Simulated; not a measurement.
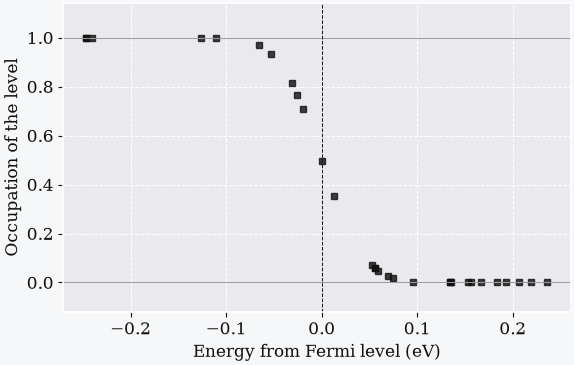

Occupations of the one-electron levels of the k mesh against their energy, from a run on ThAs, space group P4_2/mmc (No. 131), 4 atoms in the cell, with the program.

Q: Name the smearing function and its width.

A: Gaussian smearing with a width of 0.05 eV. The occupations stay between 0 and 1 and die off fast, as an error function; the slope at the Fermi level is 1/(√π × width).
